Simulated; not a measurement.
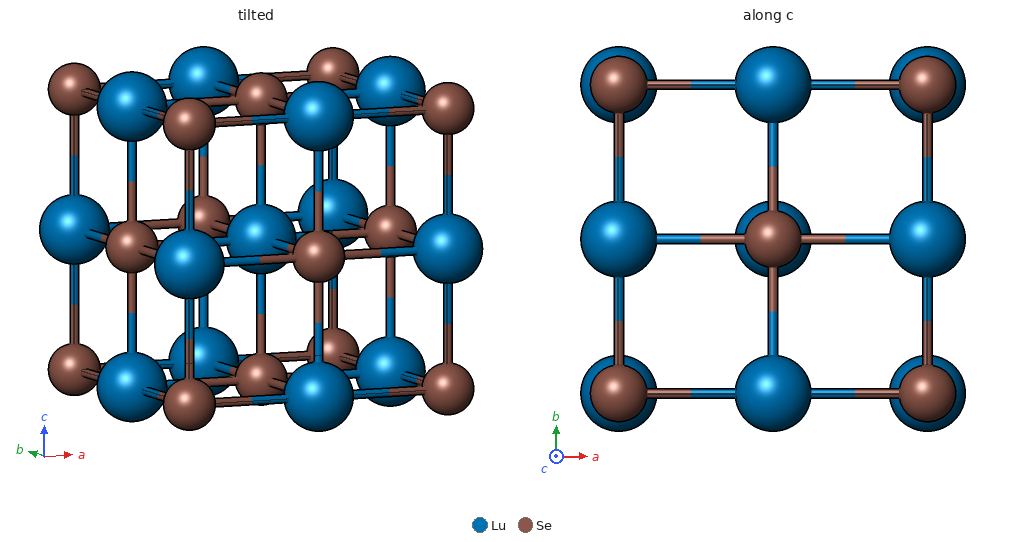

Structure drawing (ball-and-stick), viewed slightly off an axis and along the c axis. One conventional unit cell is framed, with atoms on its boundary repeated.

LuSe, rock salt (NaCl type), space group Fm-3m (No. 225), a = 5.638 Å, b = 5.638 Å, c = 5.638 Å, α = 90.00°, β = 90.00°, γ = 90.00°. The structure was taken from a structure type known for this compound. Earlier steps of the study may have refined or changed the cell and positions. The program was used for an electronic-structure calculation on it.

This one geometry was computed with an electronic-structure code (DFT, plane waves, PAW) at five levels of theory: PBE with spin-orbit coupling, PBEsol, PBE, r2SCAN and LDA.

Which level gives the highest pressure at this volume, and what does that say about its equilibrium volume?

Answer. Highest: PBE with spin-orbit coupling (-0.2 GPa) and PBE (0.0 GPa), which points to the largest equilibrium volume. Lowest, with the smallest volume: LDA (-6.6 GPa). Levels within 0.5 GPa of each other can't be told apart.

How does the band gap change with the level of theory?

Answer. All levels give a metal.

Collect the results in a table.

Answer.
| level | cutoff (eV) | k-mesh of the run's cell | gap (eV) | pressure (GPa) |
| --- | --- | --- | --- | --- |
| PBE with spin-orbit coupling | 420 | 10×10×10 | metal | -0.2 |
| PBEsol | 420 | 10×10×10 | metal | -3.9 |
| PBE | 420 | 10×10×10 | metal | 0.0 |
| r2SCAN | 500 | 10×10×10 | metal | -1.5 |
| LDA | 420 | 10×10×10 | metal | -6.6 |

Gaps are taken on the k-mesh or band path of each run.

Wall times with 2 atoms in the input: PBE single point, 3.1 s; r2SCAN single point, 3.7 s; LDA single point, 4.1 s; PBEsol single point, 5.1 s; PBE single point with spin-orbit coupling, 34 s. They ran on 2 threads of AMD EPYC 7R43 (Zen 3) or Arm Neoverse N1. The times give a sense of scale, and aren't a controlled comparison. The hosts were shared, so the times are rough. The program was a development build.
